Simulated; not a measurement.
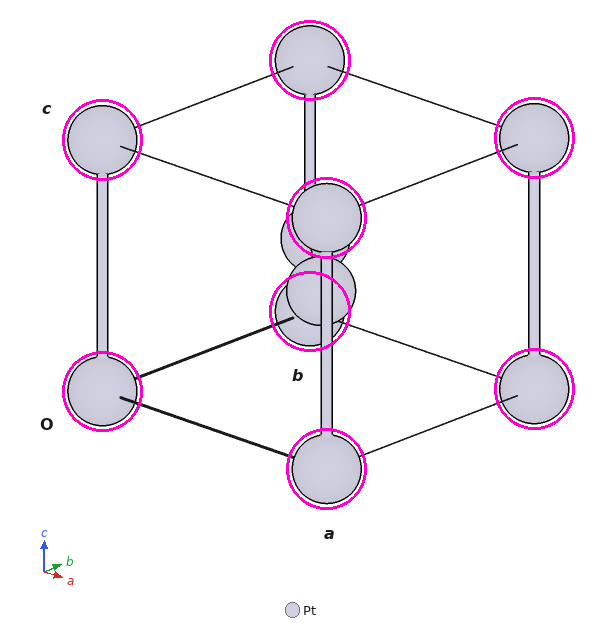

Crystal: Pt, the input geometry of an electronic-structure calculation (not necessarily at equilibrium); the starting structure was generated, so it need not be a known form of this composition. One unit cell; the ringed atoms, with their copies on corners, edges and faces, form one crystallographic orbit. Symmetry computed with spglib at a tolerance of 0.002 Å; standard conventional cell.

a = 4.631 Å, b = 4.631 Å, c = 2.754 Å, α = 90.00°, β = 90.00°, γ = 120.00°; space group P6/mmm, No. 191.

Q: Which Wyckoff position do the ringed atoms fill?

A: Pt on 1a, site symmetry 6/mmm: 24 operations a cell over 24 that keep the site give 1 atom, with 0 free parameters.

Q: List their coordinates.

A: (0, 0, 0).

Timing: the calculation behind this (3 atoms in its input) needed 4.9 s (wall time) on 2 threads of Intel Xeon Platinum 8375C (Ice Lake). The host was shared, so the time is rough. The program was a development build.
